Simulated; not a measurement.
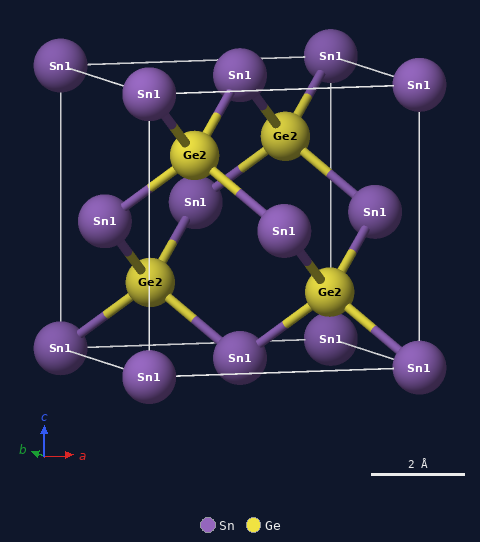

Fig. 1: The input geometry (ball-and-stick view of the cell 4 times as large as that of the calculation, set on its symmetry axes, seen slightly off an axis; atoms are numbered from 1 in the order of the input).

# Run report: SnGe, single-point calculation

System: SnGe (2 atoms in the cell).
Method: DFT, PBE, plane waves, PAW.

The structure was built on a prototype by a generator. The geometry comes from this level: r2SCAN.

**Input**
```yaml
crystal:
  lattice:
    - [0.0, 3.065589199, 3.065589199]
    - [3.065589199, 0.0, 3.065589199]
    - [3.065589199, 3.065589199, 0.0]
  atoms:
    - { symbol: Sn, position: [0.0, 0.0, 0.0] }
    - { symbol: Ge, position: [0.25, 0.25, 0.25] }
kpoints:
  mp_grid: { grid: [6, 6, 6] }
hamiltonian:
  xc: pbe
scf:
  occupations: { method: fermi_dirac, width: 0.02 }
  n_extra_bands: 4
  max_iter: 62
output:
  forces: true
  stress: true
  eigenvalues: true
basis:
  ecutwfc: 0
```

Launch command:
```bash
dft run input.yaml --threads 4 --pin off --max-ram 3686MiB --backend cpu --events-out ev --progress --plain --runs-dir out
```

**What the program printed**
```
Error: invalid value for `basis.ecutwfc`: must be finite and > 0; got 0 eV
```

**What the run reported**

| quantity | value |
| --- | --- |
| outcome | refused by the program |
| space group (tolerance 0.01 Å) | F-43m (216) |
| hardware | 4 CPU threads, shared host |

**What went wrong**

Some settings of this run were drawn to be unusual or wrong. The program refused the input: “invalid value for `basis.ecutwfc`: must be finite and > 0; got 0 eV”

Timing: the run behind this (2 atoms in its input) lasted 0.04 s of wall time on 4 threads (processor not recorded). The program was a development build.
